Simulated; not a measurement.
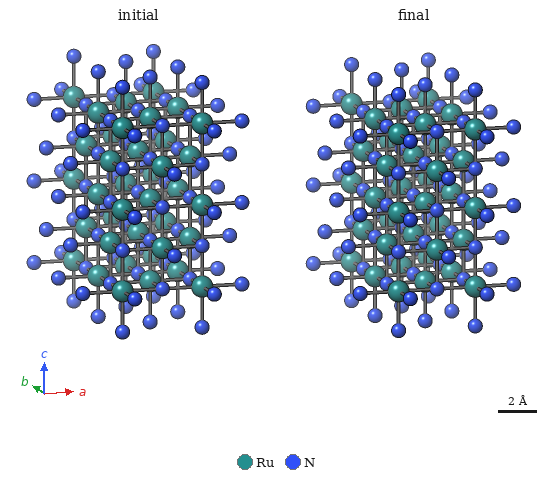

The structure of crystalline RuN (a generated structure, set up in Fm-3m) before (left) and after (right) a relaxation, at one scale.

The picture is a ball-and-stick view of the conventional cell (4 times the calculation's cell), repeated 1 × 2 × 2 with one cell outlined, seen slightly off an axis. Lengths and directions refer to the drawn axes.

Case: cell and atoms relaxed from a first guess.

The calculation used an electronic-structure code, DFT, PBE, PAW with the program's default frozen-core files, scalar-relativistic.

The input:
```yaml
crystal:
  lattice:
    - [0.0, 2.2322827293, 2.2322827293]
    - [2.2322827293, 0.0, 2.2322827293]
    - [2.2322827293, 2.2322827293, 0.0]
  atoms:
    - { symbol: Ru, position: [0.0, 0.0, 0.0] }
    - { symbol: "N", position: [0.5, 0.5, 0.5] }
kpoints:
  mp_grid: { grid: [14, 14, 14] }
scf:
  occupations: { method: fermi_dirac, width: 0.08 }
hamiltonian:
  xc: pbe
  pseudopotentials: { kind: paw }
output:
  forces: true
  stress: true
relax:
  f_tol: 0.005
  max_steps: 80
  cell: {}
```

**Describe what moved and what it gained.**

The energy falls by 101 meV per atom in 4 accepted moves (6 points after the start). All forces vanish by symmetry, so only the cell relaxes. The pressure goes from −25.33 to 0.00 GPa. At 2 points the geometry stayed and the basis and grid were re-selected for the new cell (energy shift of 2.3 meV per atom at most each time). No atom moves by more than 0.005 Å relative to the cell. The drawn cell changes as follows: a = b = c 4.465 → 4.305 Å (−3.6 %); the volume changes by −10.3 %. Near-neighbour distances that change, for instance: Ru1–N2 2.232 → 2.153 Å. The space group stays Fm-3m (No. 225). The run took roughly 9 core-seconds on a shared host.
